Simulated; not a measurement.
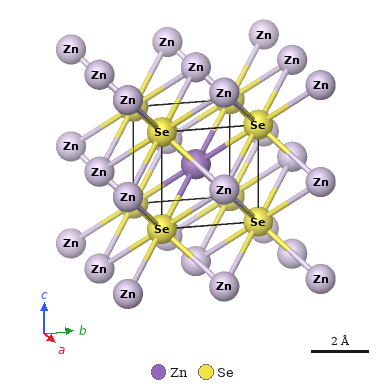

The crystal in a ball-and-stick representation, seen slightly off an axis. The simulation cell is drawn as a box. The first bonded neighbours in the surrounding cells are also shown, in fainter colours.

```
CELL_PARAMETERS angstrom
3.58170 0.00000 0.00000
0.00000 3.58170 0.00000
0.00000 0.00000 3.58170
ATOMIC_POSITIONS crystal
Zn 0.50000 0.50000 0.50000
Se 0.00000 0.00000 0.00000
```

Computational set-up: unnamed code, DFT, PAW plane waves, PBE, plane-wave cutoff 420 eV, k-points on a 9×9×9 grid, Fermi-Dirac smearing of 0.1 eV, no spin polarisation.

Predict the Bader charges.

Answer. Zn +0.61 e; Se -0.61 e.

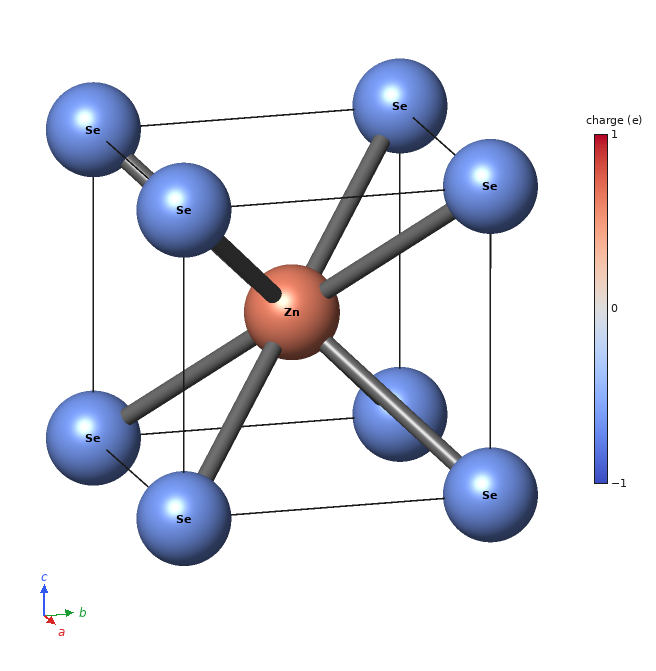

The atoms coloured by those charges.

Where the cell comes from: a generated cell, made by putting these elements into a known structure type (the compound may or may not exist in this form). No relaxation was applied. An electronic-structure calculation with the program was run on it.

At this level of theory the cell isn't at rest (stretched, at -8 GPa), so its distances can differ from those at equilibrium, the more so the softer the solid.

The run behind this (2 atoms in its input) took 9.9 s of wall time on one thread (processor not recorded). The program was a development build.
